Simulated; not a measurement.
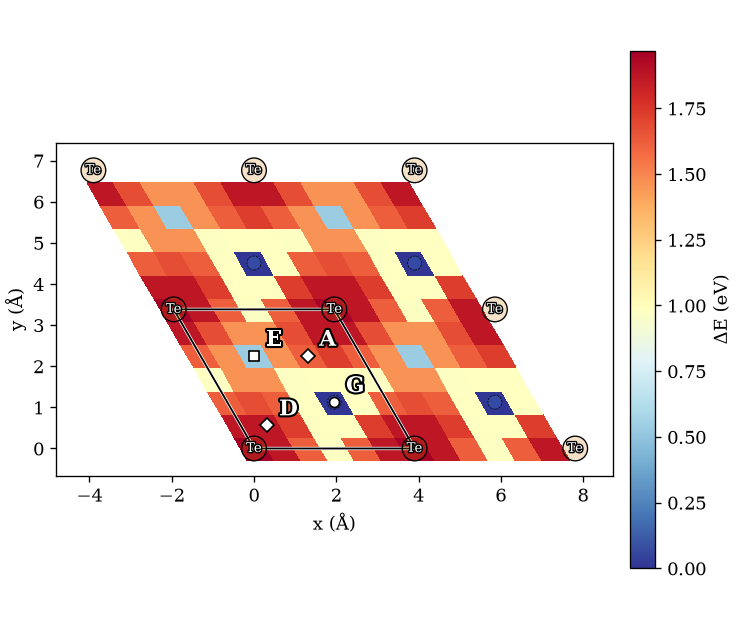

CH on a two-dimensional sheet of HfTe₂ of the 1T type (3 atoms of substrate and one adsorbate in a 1 × 1 cell). CH is moved over the surface cell; relaxed at each place: the height of the adsorbate's atoms; substrate rigid; the origin of the map has the adsorbate above Te2. Places are given modulo a cell vector. The map is drawn in real space over the plane of the surface. Grid: 6 × 6 points; 10 points were computed and 26 follow by symmetry. Energies are in eV, from the lowest grid point. Energies and slopes of some neighbouring points disagree (a jump in structure or state, or too coarse a mesh). At some places the adsorbate sinks to or below the level of the top layer. The magnetic moment jumps between some neighbouring points. With one adsorbate in each 1 × 1 cell, its nearest image is 3.9 Å away, so neighbouring adsorbates interact. Level of theory: DFT PBE+D3(BJ), scalar-relativistic, plane waves, PAW. Settings: cutoff 420 eV, k-mesh 9×9×1, gaussian smearing 0.1 eV, spin-polarised.

The picture shows one coloured cell a grid point, labelled circles for the atoms of the top layer and small ones for the second layer, the outline of one cell of the 2 × 2 shown, lettered points.

Is E the lowest point of the computed grid?

Answer. No. E lies 0.54 eV above the lowest grid point, which is at a threefold hollow over a second-layer Hf atom, (4/6, 2/6) of the cell vectors.

Rank the lettered points by energy, lowest first.

Answer. G (0.00 eV), E (0.54 eV), A (1.62 eV), D (1.87 eV).

PAW datasets: the set soft_1.

Cost: the run behind this (5 atoms in its input) needed 47 min on one thread of Arm Neoverse V1. Command: `dft run input.yaml --threads 1 --pin off --max-ram 3072MiB --backend cpu --events-out ev --progress --plain --runs-dir out`. The host was shared with other jobs. The program was a development build.
